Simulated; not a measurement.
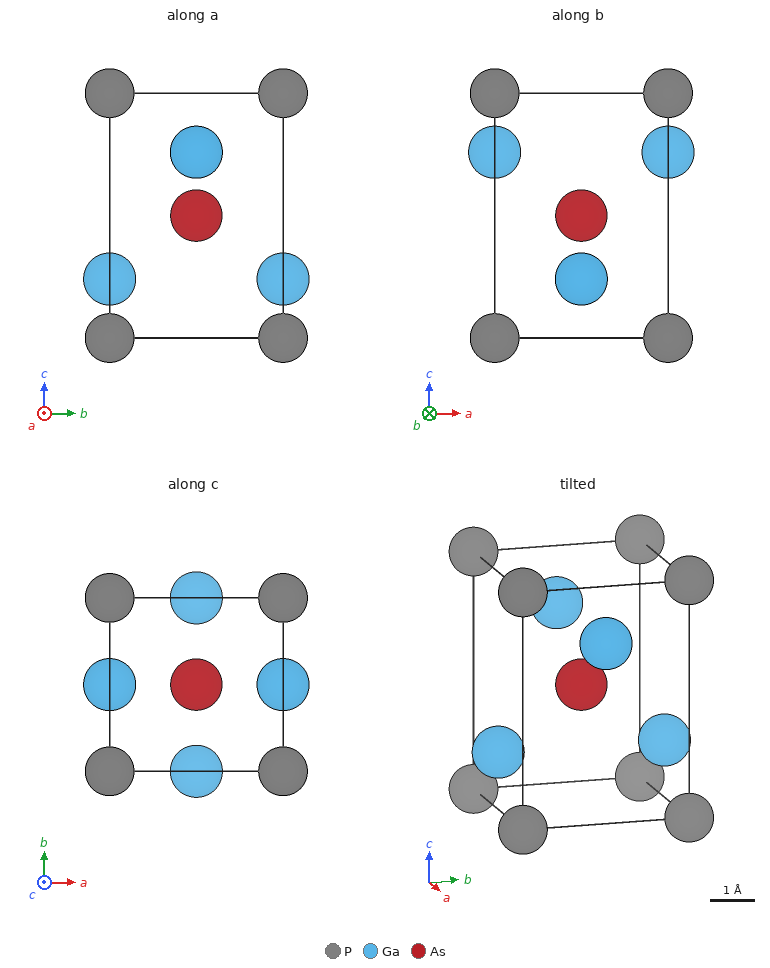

A spheres-only picture of a crystal structure, seen along the a axis, along the b axis, along the c axis and slightly off an axis. The parallelepiped is the conventional unit cell.

Lattice parameters: a = 3.9784 Å, b = 3.9784 Å, c = 5.6171 Å, α = 90.000°, β = 90.000°, γ = 90.000°.

Reconstruct the structure as a CIF with its space group and independent sites, with free fractional coordinates to two decimals.

Answer.
```cif
data_structure
_symmetry_space_group_name_H-M 'P -4 m 2'
_symmetry_Int_Tables_number 115
_cell_length_a 3.9784
_cell_length_b 3.9784
_cell_length_c 5.6171
_cell_angle_alpha 90.000
_cell_angle_beta 90.000
_cell_angle_gamma 90.000
_cell_volume 88.90
loop_
_atom_site_label
_atom_site_type_symbol
_atom_site_symmetry_multiplicity
_atom_site_Wyckoff_symbol
_atom_site_fract_x
_atom_site_fract_y
_atom_site_fract_z
_atom_site_occupancy
P1 P 1 a 0.00 0.00 0.00 1
Ga1 Ga 2 g 0.00 0.50 0.76 1
As1 As 1 c 0.50 0.50 0.50 1
```

Origin of the cell: a structure type filled with these elements by a generator (whether the compound takes this form wasn't checked). The final geometry of a relaxation with the program, DFT, PBE, plane waves, PAW is shown.

Timing: the PBE relaxation behind this (4 atoms in its input) needed 44 s of wall time on 2 threads of Arm Neoverse N1. Command: `dft run input.yaml --threads 2 --pin off --max-ram 2211MiB --backend cpu --events-out ev --progress --plain --runs-dir out`. The host was shared, and the program was a development build.
